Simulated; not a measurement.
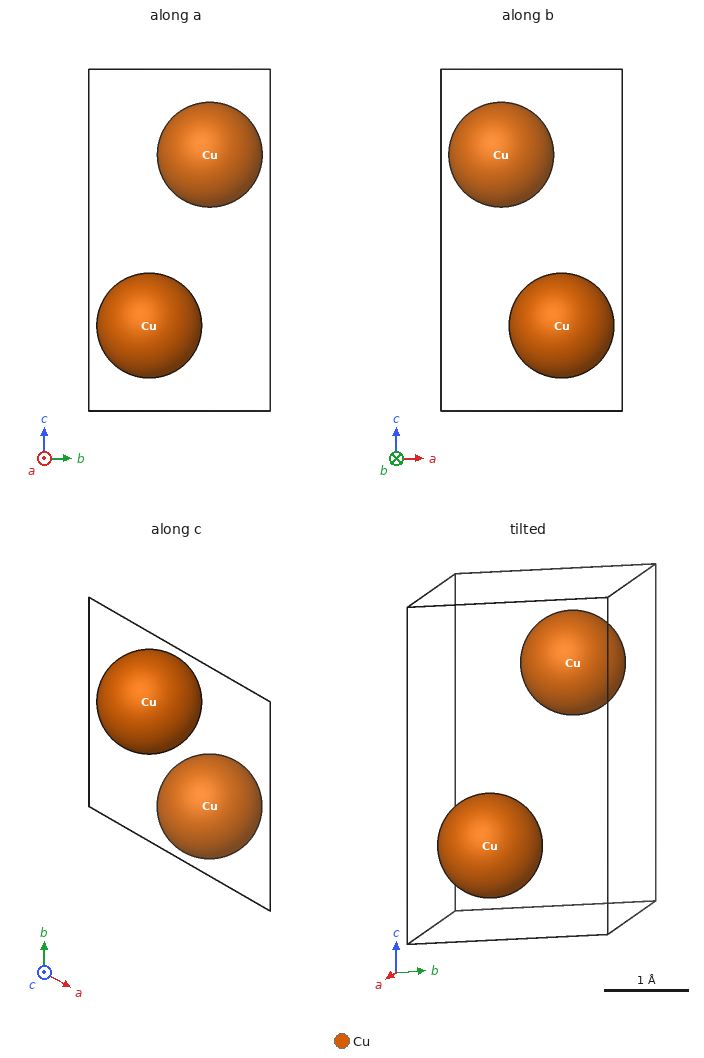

We look at a spheres-only model of the crystal along the a axis, along the b axis, along the c axis and slightly off an axis. The parallelepiped is the unit cell.

Lattice parameters: a = 2.497 Å, b = 2.498 Å, c = 4.081 Å, α = 89.99°, β = 90.03°, γ = 119.99°. Put a along x and b in the xy plane.

Write down what is shown as a POSCAR file, with free fractional coordinates to two decimals.

Answer.
```
Cu
1.0
     2.497    0.000    0.000
    -1.248    2.163    0.000
    -0.002    0.000    4.081
Cu
2
Direct
  0.33 0.67 0.75
  0.67 0.33 0.25
```

Provenance: a structure type filled with this element by a generator (whether the element takes this form wasn't checked). Earlier steps of the study may have refined or changed the cell and positions. It was the input of a calculation with the program.

At this level of theory the cell isn't at rest (compressed, at 14 GPa), so its distances can differ from those at equilibrium, the more so the softer the solid.

The PBE equation of state behind this (2 atoms in its input) took 62 s of wall time on one thread (processor not recorded). The program was a development build.
